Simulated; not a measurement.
Consider GdB$_{2}$Rh$_{3}$.

```
CELL_PARAMETERS angstrom
5.40240 0.00000 0.01627
-2.70120 4.67874 -0.00814
-0.00967 0.00000 3.17824
ATOMIC_POSITIONS crystal
Gd 0.00000 0.00000 0.00000
Rh 0.50000 0.00000 0.50000
Rh 0.50000 0.50000 0.50000
Rh 0.00000 0.50000 0.50000
B 0.33333 0.66666 0.00000
B 0.66667 0.33334 0.00000
```

Space group P6/mmm (the run itself found C2/m); built by placing these elements on a known structure type; Hubbard U of 2.46 eV on Gd f only; spin-polarised.

Level of theory: DFT, PAW plane waves, PBE+U.

Question: What can the converged valence pseudo-density, electron localisation function and spin density tell about the bonding?

Answer: B–Rh (2.23 Å): ρ at the midpoint is about 0.6 e/Å³, with its minimum of 0.53 e/Å³ about 0.9 Å from B; the ELF peaks at about 0.65 in the valence shell of B, 0.7 Å from its nucleus, and is about 0.30 at the midpoint.
Gd–B (3.12 Å): ρ at the midpoint is about 0.13 e/Å³; the ELF peaks at about 0.60 in the valence shell of B, 0.8 Å from its nucleus, and drops to about 0.05 between the two atoms: no shared electron pair shows on this line.
Gd–Rh (3.13 Å): the density is about 0.18 e/Å³ at the midpoint; the ELF is about 0.20 at the midpoint; no localised pair shows between them.
The largest spin moments sit on Gd: +7.0 μB in one cell of 6 atoms: parallel main moments, as the calculation's own cell holds one site of this kind. The cell of the calculation (6 atoms) carries 7.1 μB of net spin moment.
Bader's partition of the density gives Gd +1.54, Rh −0.44 and B −0.11 e.

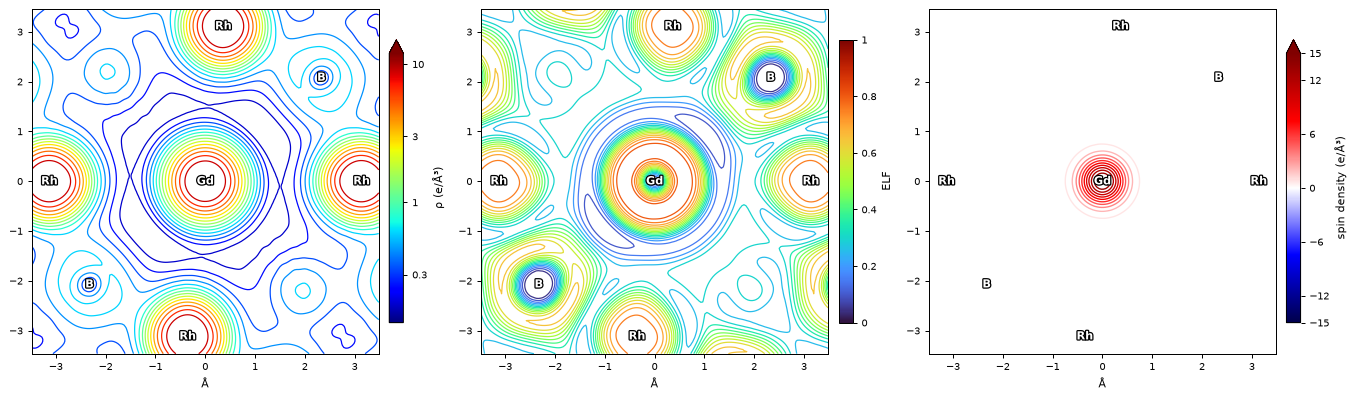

Computed valence pseudo-density, electron localisation function and spin density on the (111) plane of the conventional cell, in this order. 

The run behind this (6 atoms in its input) needed 2.1 min of wall time on 2 threads of Intel Xeon Platinum 8259CL (Skylake/Cascade Lake), with a peak memory of 0.74 GiB. The command was `dft run input.yaml --threads 2 --pin off --max-ram 4096MiB --backend cpu --events-out ev --progress --plain --runs-dir out`. The host was shared, and the program was a development build.
